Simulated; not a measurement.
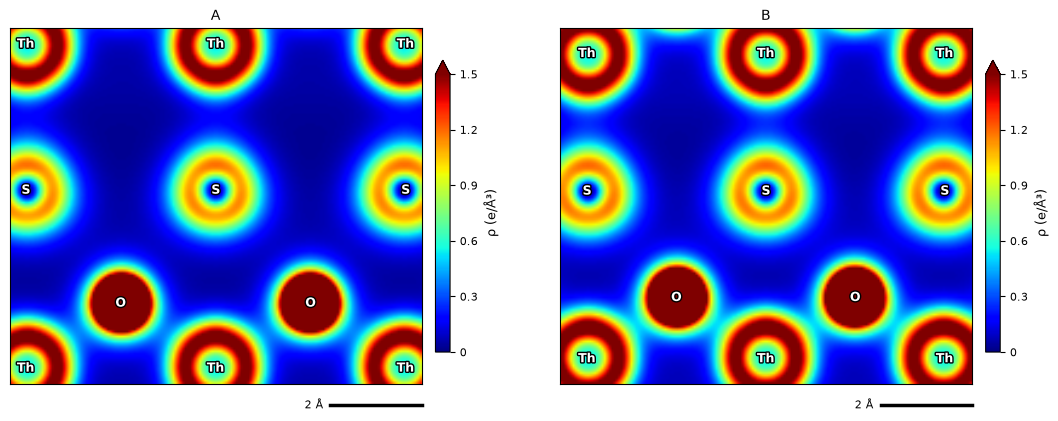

ThSO. The valence charge density (pseudo) of two cells that differ in size, on the (100) plane of each (indices in the axes of the calculation cell), at one length scale and on one colour scale; one has 17.2 and the other 20.5 Å³ an atom.

The calculation used DFT PBE, scalar-relativistic, plane waves, PAW.

Core electrons are frozen (PAW), and the valence fields are smoothed inside the atomic spheres.

**Which panel shows the smaller cell, and what does the compression change?**

Panel B is the smaller cell, by 16 % in volume. From the larger cell to the smaller, one Th–S contact goes from 3.21 to 3.02 Å, and the density at its midpoint from 0.19 to 0.25 e/Å³; Th–O goes from 2.52 to 2.37 Å, and the density at its midpoint from 0.43 to 0.58 e/Å³; the pressure goes from −15 to 7 GPa; the Kohn–Sham gap goes from 1.2 eV to 0.82 eV.

Of two timed runs behind this (PBE single point; inputs of 6 atoms), the shorter needed 3.5 s of wall time and the longer 3.6 s, on 4 threads of Arm Neoverse V1. The hosts were shared, and the program was a development build.
